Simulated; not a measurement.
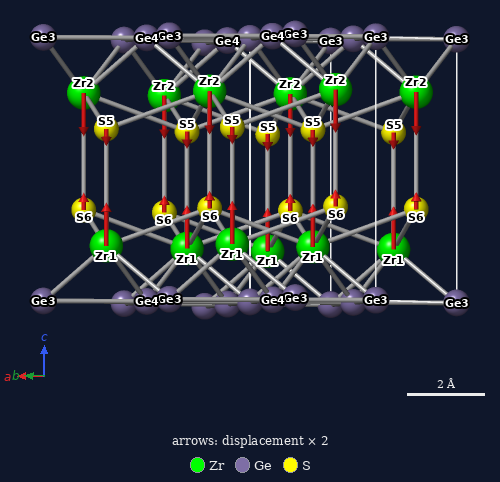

A relaxation of a crystal of ZrGeS (built on the PbFCl type) (coarse preliminary run). The starting structure is drawn; red arrows show the displacements (the part carried along by the change of the cell is left out), magnified 2 times.

The picture is a ball-and-stick view of the cell of the calculation, repeated 2 × 2 × 1 with one cell outlined, seen from a free direction.

Theory: DFT PBE, scalar-relativistic, plane waves, PAW.

The input:
```yaml
crystal:
  lattice:
    - [3.9235566496, 0.0, 0.0]
    - [0.0, 3.9235566496, 0.0]
    - [0.0, 0.0, 6.9172971979]
  atoms:
    - { symbol: Zr, position: [0.5, 0.0, 0.2058] }
    - { symbol: Zr, position: [0.0, 0.5, 0.7942] }
    - { symbol: Ge, position: [0.0, 0.0, 0.0] }
    - { symbol: Ge, position: [0.5, 0.5, 0.0] }
    - { symbol: S, position: [0.5, 0.0, 0.6497] }
    - { symbol: S, position: [0.0, 0.5, 0.3503] }
basis:
  ecutwfc: 420
  ecutrho_ratio: 4
kpoints:
  mp_grid: { grid: [6, 6, 4] }
hamiltonian:
  xc: pbe
scf:
  occupations: { method: gaussian, width: 0.05 }
output:
  forces: true
  stress: true
  eigenvalues: true
relax:
  f_tol: 0.03
  max_steps: 60
  cell: { stress_tol: 0.3 }
```

Run as
```bash
dft run input.yaml --threads 4 --pin off --max-ram 7168MiB --backend cpu --events-out ev --progress --plain --runs-dir out
```

> Describe the change and its energy.

The energy falls by 1340 meV per atom in 8 accepted moves (10 points after the start). The largest force component goes from 9.7 to 0.0028 eV/Å. Pressure: 25.64 GPa at the start and 0.02 GPa at the end. At 2 points the geometry stayed and the basis and grid were re-selected for the new cell (energy shift of 2.7 meV per atom at most each time). The largest moves relative to the cell, 0.57 Å, are those of Zr1 and Zr2. Zr2 goes along −c. By element the largest moves are Zr 0.57 Å, S 0.23 Å. Ge stays in place. The drawn cell changes as follows: a = b 3.924 → 3.654 Å (−6.9 %), c 6.917 → 8.068 Å (+16.6 %); the volume changes by +1.1 %. Near-neighbour distances that change, for instance: Zr1–Ge3 2.424 → 2.883 Å, Zr1–S5 3.071 → 2.785 Å, Zr1–S6 2.949 → 2.712 Å, Ge3–Ge4 2.774 → 2.584 Å. Bond angles that change, for instance: Zr1–S6–Zr1 140.4° → 144.7°, Zr1–S6–Zr2 109.8° → 107.7°. The space group stays P4/nmm (No. 129). Cost: 31 s on 4 threads of Arm Neoverse V1, with other jobs on the host, peak memory 0.53 GiB.
